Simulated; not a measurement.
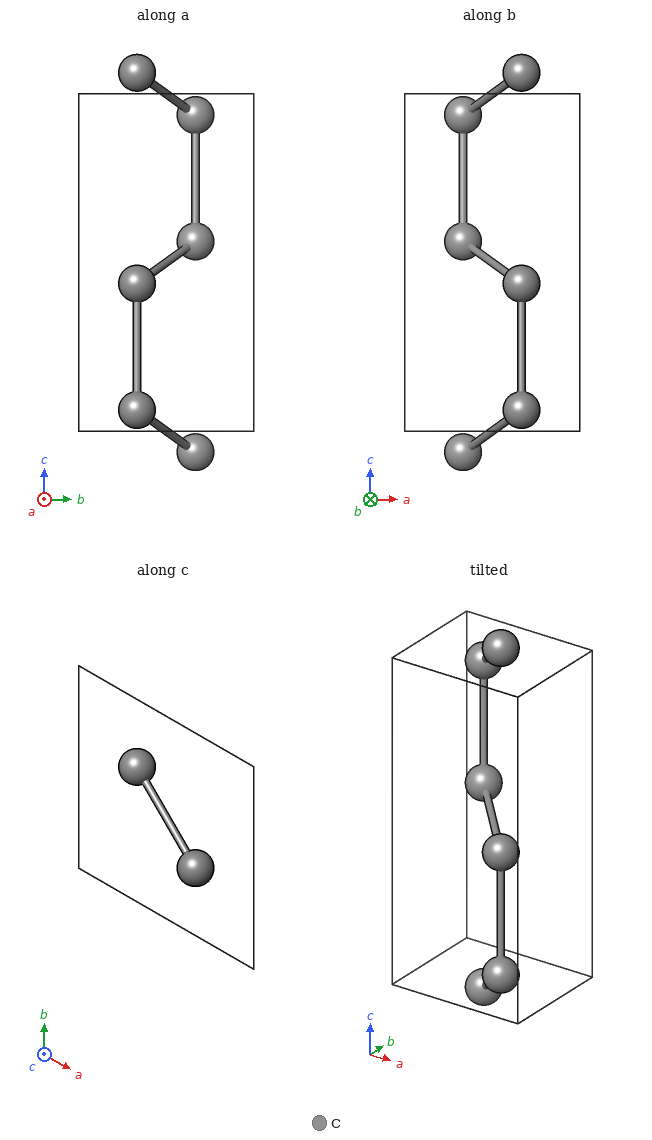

A ball-and-stick rendering, viewed along the a axis, along the b axis, along the c axis and slightly off an axis. The frame is the conventional unit cell; atoms at its boundary are shown with their periodic copies.

Lattice parameters: a = 2.541 Å, b = 2.541 Å, c = 4.231 Å, α = 90.00°, β = 90.00°, γ = 120.00°. Put a along x and b in the xy plane.

Q: Record the structure as a POSCAR file, with free fractional coordinates to two decimals.

A:
```
C
1.0
     2.541    0.000    0.000
    -1.270    2.200    0.000
     0.000    0.000    4.231
C
4
Direct
  0.3333 0.6667 0.56
  0.6667 0.3333 0.06
  0.3333 0.6667 0.94
  0.6667 0.3333 0.44
```

The cell started as a structure type filled with this element by a generator (whether the element takes this form wasn't checked). The cell was then strained or its atoms displaced on purpose. It was run through an electronic-structure code as a DFT input.

At this level of theory the cell isn't at rest (stretched, at -19 GPa), so its distances can differ from those at equilibrium, the more so the softer the solid.

Cost: the r2SCAN single point behind this (4 atoms in its input) took 2.3 s on 2 threads of Intel Xeon Platinum 8488C (Sapphire Rapids). The command was `dft run input.yaml --threads 2 --pin off --max-ram 2211MiB --backend cpu --events-out ev --progress --plain --runs-dir out`. The host was shared, and the program was a development build.
